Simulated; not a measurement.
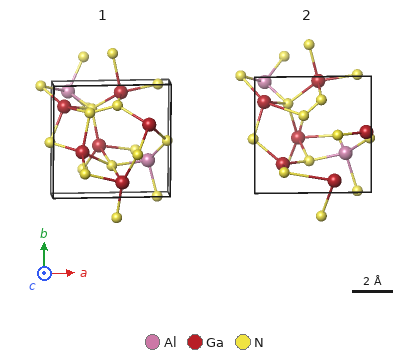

Two geometries of an amorphous cell of composition AlGa3N4 (coarse preliminary run), drawn at one scale. One is the start of a relaxation, the other its converged end. A ball-and-stick model of the cell of the calculation, seen along the c axis.

Method: DFT PBEsol, scalar-relativistic, plane waves, PAW. (plane-wave cutoff 420 eV; k-point mesh 2 × 2 × 2; occupations gaussian; smearing width 0.1 eV; mesh shifted by (0.5, 0.5, 0.5); no spin polarisation; cell and atoms relaxed; force threshold 0.04 eV/Å; at most 70 steps)

Which of the two is the end point?

Structure 1 is the relaxed one. Case: the last frame of the dynamics. A Ga atom moves most relative to the cell: 1.11 Å along [−2 2 −1]. Largest moves by element: Ga 1.11 Å, N 0.75 Å, Al 0.62 Å. The volume changes by −5.4 %, with a 5.844 → 5.879 Å (+0.6 %), b 5.834 → 5.627 Å (−3.6 %), c 5.864 → 5.726 Å (−2.3 %), α 87.5° → 92.5°, β 89.9° → 87.5°, γ 89.4° → 88.6°. Among the contacts that change: Al–N 3.379 → 1.981 Å, Ga–N 3.025 → 2.008 Å, Ga–N 2.353 → 3.205 Å, Ga–N 3.189 → 2.343 Å. New near contacts form: Al–N (3.38 → 1.98 Å), Ga–N (2.72 → 1.93 Å), Ga–N (2.80 → 2.04 Å), Ga–N (3.03 → 2.01 Å). Near contacts open: Ga–N (2.35 → 3.21 Å). Among the angles between lasting bonds that change: Ga–N–Ga 142.7° → 114.5°, N–Ga–N 131.1° → 103.8°, N–Al–N 134.2° → 107.4°. Over 13 accepted moves (15 points after the start) the energy falls by 286 meV per atom. Largest force component: 1.9 eV/Å at the start, 0.024 eV/Å at the end. Pressure: −0.73 GPa at the start and −0.06 GPa at the end. The line search rejected the trial step at point 9 of the run, counted from 0. The SCF was repeated once at an unchanged geometry on a basis and grid sized afresh for the cell, which shifted the energy by 0.7 meV per atom at most.

Limits of the set-up: the periodic images lie only 5.8 Å apart, so the values are limited by the cell's size.

Cost: the PBEsol cell relaxation behind this (16 atoms in its input) took 66 s (wall time) on 2 threads of AMD EPYC 7R13 (Zen 3), with a peak memory of 0.55 GiB. The command was `dft run input.yaml --threads 2 --pin off --max-ram 5120MiB --backend cpu --events-out ev --progress --plain --runs-dir out`. The host was shared, so the time is rough. The program was a development build.
